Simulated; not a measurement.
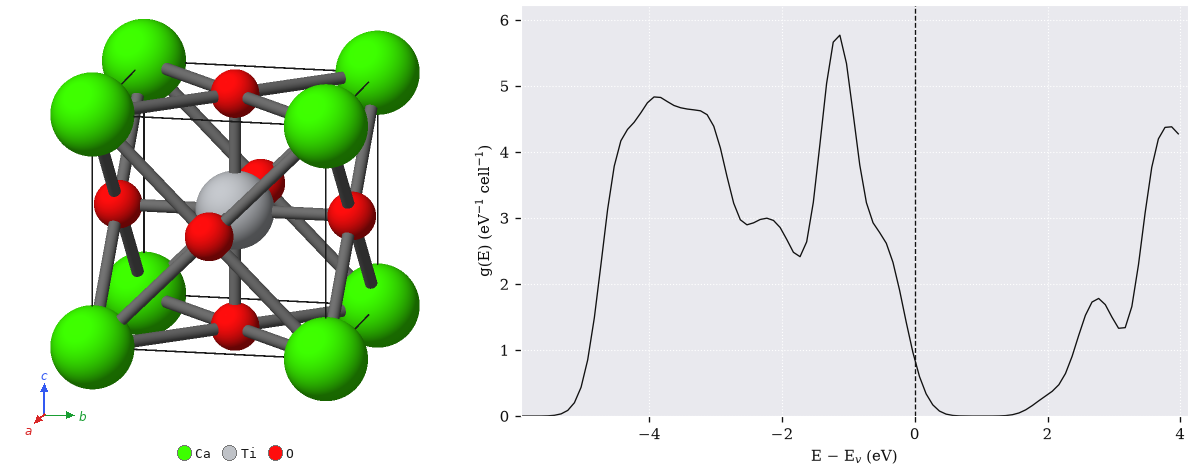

Density of states, beside the structure. Energies are counted from the top of the valence band. The DOS curve is built from the levels of the k mesh with Gaussians 0.55 eV wide, which also blur the band edges; ripples of that width can come from the mesh.

System: cubic perovskite-type CaTiO3, space group Pm-3m (No. 221), 5 atoms in the cell, relaxed with r2SCAN.

```xyz
5
Lattice="3.8520 0.0000 0.0000 0.0000 3.8520 0.0000 0.0000 0.0000 3.8520" Properties=species:S:1:pos:R:3 pbc="T T T"
Ca    0.0000    0.0000    0.0000
Ti    1.9260    1.9260    1.9260
O     1.9260    0.0000    1.9260
O     1.9260    1.9260    0.0000
O     0.0000    1.9260    1.9260
```

Level of theory: PBE, built-in PAW set, no spin polarisation, no spin-orbit coupling, 6×6×6 k mesh, 420 eV cutoff, Fermi-Dirac smearing of 0.02 eV.

**Metal or insulator, going by the density of states?**

There is a gap; over the k points computed it is 1.93 eV (indirect; the smallest direct gap on the k mesh is 2.38 eV).

LDA, GGA and most meta-GGA functionals understate gaps. The cell is at 4 GPa in this functional. CaTiO3 is cubic only at high temperature; at room temperature it is distorted.

Time and hardware: the PBE band structure behind this (5 atoms in its input) needed 1.5 s (wall time) on 2 threads of AMD EPYC 7R13 (Zen 3), with a peak memory of 0.36 GiB. The command was `dft run input.yaml --threads 2 --pin off --max-ram 20275MiB --backend cpu --events-out ev --progress --plain --runs-dir out`. The host was shared, and the program was a development build.
